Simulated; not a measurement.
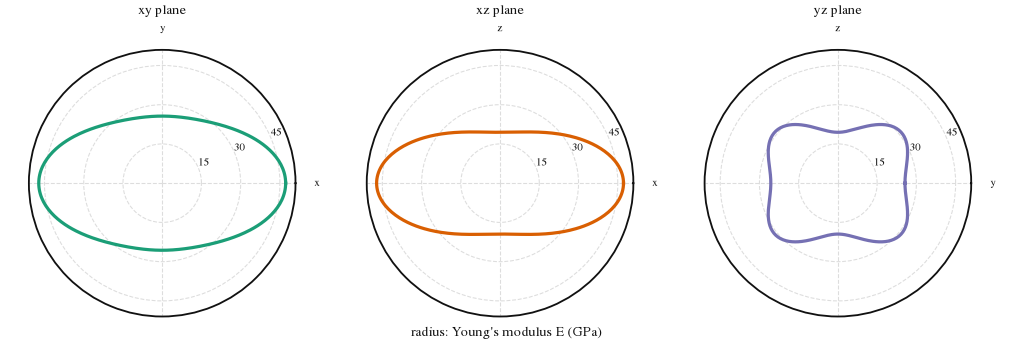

The figure shows the Young's modulus as a function of direction in the xy, xz and yz planes.

Computed with an electronic-structure code: elastic stress-strain coefficients at zero temperature from small strains of the given cell, Voigt order xx yy zz yz xz xy, Cartesian axes of the cell vectors; plane waves with PAW datasets, Γ-centred k mesh. Level: PBE, no spin polarisation.

### For which of these solids was it computed?
A. MgS, Pm-3n (No. 223), 28.4 Å³/atom, ions relaxed
B. LiAlH₄, Cmcm (No. 63), 10.9 Å³/atom, ions relaxed
C. Si, P6_122 (No. 178), 22.2 Å³/atom, ions relaxed

B, LiAlH₄: E along x, y, z: 47.2, 25.6, 19.5 GPa. The others give: Si, E along x, y, z: 111, 111, 84.5 GPa; MgS, E along x, y, z: 61.6, 61.6, 61.6 GPa.

Run times: 3 timed runs behind this (PBE elastic-constant; inputs of 6 to 12 atoms) took 4.6 to 7.8 min of wall time each, on one thread of Arm Neoverse V1 or Arm Neoverse V2. The hosts were shared with other jobs. The program was a development build.
